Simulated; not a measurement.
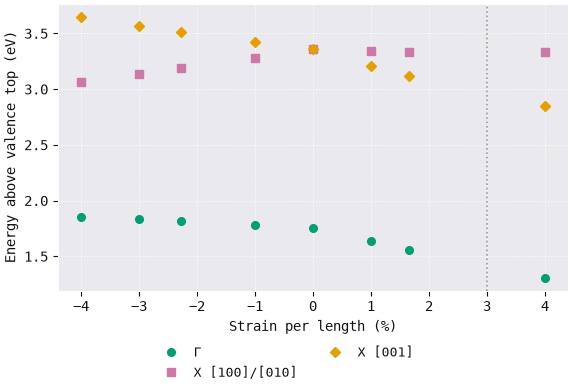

Lowest conduction level at each named k point, counted from the valence-band top at Γ. One run is left out (dotted line).

System: zincblende GaN, space group F-43m (No. 216), 2 atoms in the primitive cell, relaxed with r2SCAN; unstrained, cubic a = 4.498 Å. The cell is strained biaxially in the xy plane; the length along z is relaxed again with r2SCAN. Points keep the names of the unstrained cell; those that the strain makes unlike carry their directions on the cubic axes x, y, z. Method: PBE, built-in PAW set, no spin polarisation, no spin-orbit coupling, 10×10×10 k mesh, 420 eV cutoff, Fermi-Dirac smearing of 0.02 eV.

| strain | Γ (eV) | X [100]/[010] (eV) | X [001] (eV) |
| --- | --- | --- | --- |
| −4 % | 1.85 | 3.06 | 3.65 |
| −3 % | 1.83 | 3.14 | 3.57 |
| −2.28 % | 1.81 | 3.19 | 3.51 |
| −1 % | 1.78 | 3.28 | 3.42 |
| 0 % | 1.76 | 3.36 | 3.36 |
| +1 % | 1.64 | 3.34 | 3.21 |
| +1.65 % | 1.56 | 3.33 | 3.12 |
| +4 % | 1.31 | 3.33 | 2.85 |

Estimate the values at +3 %.

Answer. Fits through the other points give 1.43 eV at Γ, 3.35 eV at X [100]/[010] and 2.98 eV at X [001] (parabolas). The run itself gives 1.41, 3.32 and 2.95 eV, within 0.03 eV of the estimates.

How does the strain split the X points of the conduction band?

Answer. Unstrained, the X points are equivalent. At −4 % the lowest conduction level is 3.06 eV at X [100]/[010] and 3.65 eV at X [001] above the valence top, a splitting of 0.59 eV, or 147 meV for each 1 % of strain on average.

The strain splits the threefold valence top at Γ, and levels count from its highest part. LDA, GGA and most meta-GGA functionals understate gaps. The usual form of GaN is wurtzite.

Cost: 9 timed runs behind this (PBE single point; inputs of 2 atoms) needed 0.68 to 9.8 s of wall time each (median 1.5 s), on 2 to 4 threads of AMD EPYC 7R13 (Zen 3), where recorded. Launch command of the longest: `dft run input.yaml --threads 2 --pin off --max-ram 2211MiB --backend cpu --events-out ev --progress --plain --runs-dir out`. Some hosts were shared with other jobs. The program was a development build.
